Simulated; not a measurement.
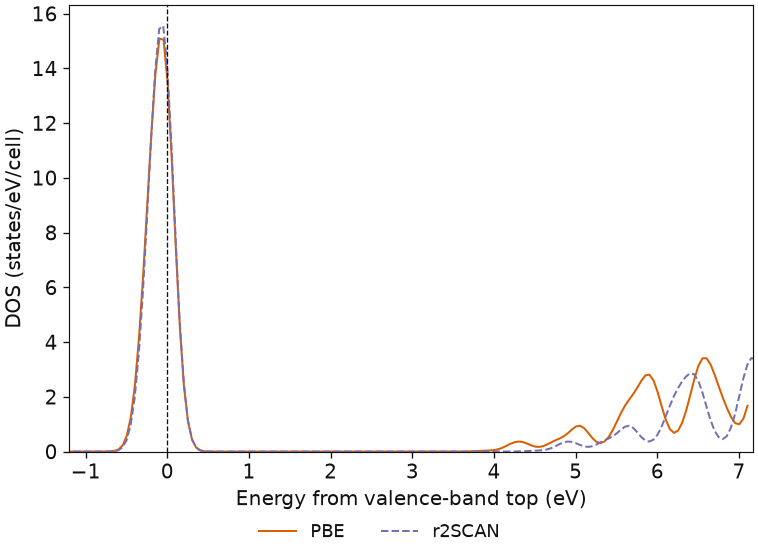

Total densities of states of RbBr, space group F-43m (No. 216), 2 atoms in the cell, zincblende type, hydrostatic strain +4.0%, by two methods on the same cell. The curves are built from the levels of the k mesh with Gaussians 0.3 eV wide, which also blur the band edges. Each is counted from its own valence-band top.

Question: What changes from one method to the other?

Answer: PBE gives a gap of 3.91 eV and r2SCAN gives a gap of 4.52 eV.

Settings. PBE: DFT, PBE, plane waves, PAW, no spin polarisation, 6×6×6 k mesh, 420 eV cutoff, Fermi-Dirac smearing of 0.02 eV. r2SCAN: DFT, r2SCAN, plane waves, PAW, no spin polarisation, 6×6×6 k mesh, 500 eV cutoff.

Time and hardware: of two timed runs behind this (inputs of 2 atoms), the shorter took 1.2 s of wall time and the longer 2.9 s, on 4 threads of Arm Neoverse V1. The hosts were shared, so the times are rough. The program was a development build.
